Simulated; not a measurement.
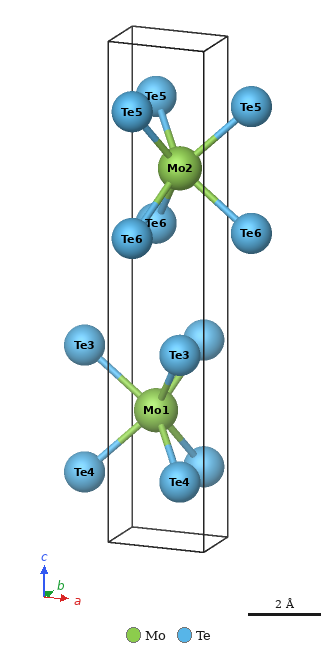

Reference structure: a crystal of Te2Mo (built on the 2H (MoS2) bulk type). The picture is a ball-and-stick view of the cell of the calculation, seen slightly off an axis.

Theory: DFT, r2SCAN with spin-orbit coupling, plane waves, PAW. Set-up: plane-wave cutoff 500 eV; k-point mesh 12 × 12 × 2; occupations fermi dirac; smearing width 0.02 eV; spin-orbit.

Now this is done to it. All lengths are scaled by −1.0 % (volume −3.0 %) and the Te atoms are displaced by 0.03 Å relative to the cell: Te6 0.03 Å along −c. No relaxation follows.

What does the calculation give for the changed structure?

Answer. Among the bonded contacts that change: Mo–Te 2.721 → 2.712 Å. The space group stays P6_3/mmc (No. 194). It costs 9.8 meV per atom. Pressure: 1.2 GPa before, 2.8 GPa after. The principal stresses (compression positive) are 2.0 GPa along c and 3.1 GPa across it. The largest forces, 0.023 eV/Å, act on Te3, Te4, Te5 and Te6. The band gap: 0.87 eV before, 0.84 eV after.

Limits of the set-up: without a dispersion correction the spacing of layers or molecules that only dispersion holds together is unreliable.

Two timed runs behind this (inputs of 6 atoms) needed 11 s of wall time each, on one NVIDIA H100 GPU, with 2 threads of AMD EPYC 7R13 (Zen 3). The hosts were shared with other jobs. The program was a development build.
